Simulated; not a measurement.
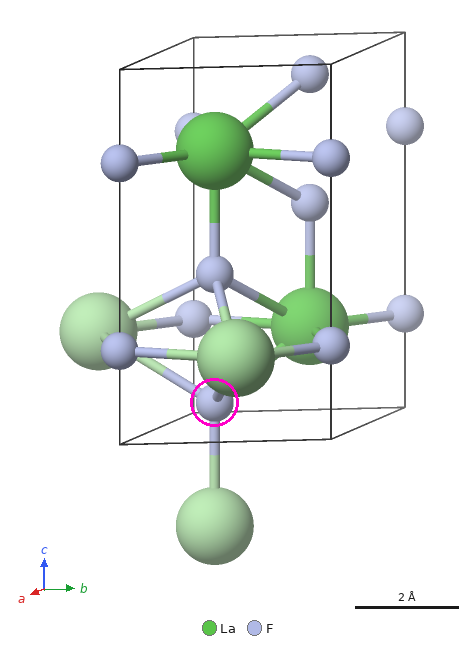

This ball-and-stick model is shown slightly off an axis. Thin lines show the unit cell, with boundary atoms drawn in all their periodic places. The neighbours of the ringed atom that lie outside the box are added in fainter colours.

The cell is given by a = 4.20 Å, b = 4.16 Å, c = 7.38 Å, α = 90.00°, β = 90.00°, γ = 119.14°.

Connected in the drawing: F–La up to 3.06 Å (cut-off distances).

**Determine the stoichiometry.**

LaF3. The cell holds 2 La, 6 F, counting shared atoms by their share.

**Identify the circled atom and its coordination.**

It is a fluorine atom, bonded to four La in a distorted tetrahedral arrangement at about 2.4 to 2.8 Å.

**Does the bonding give isolated units, chains, sheets or a framework?**

The bonds build a three-dimensional framework.

The cell started as a structure type known for this compound. The cell was then strained or its atoms displaced on purpose. An electronic-structure calculation with the program was run on it.

The PBE single point behind this (8 atoms in its input) took 7.1 s (wall time) on 4 threads of Arm Neoverse V1, with a peak memory of 0.65 GiB. The host was shared, so the time is rough. The program was a development build.
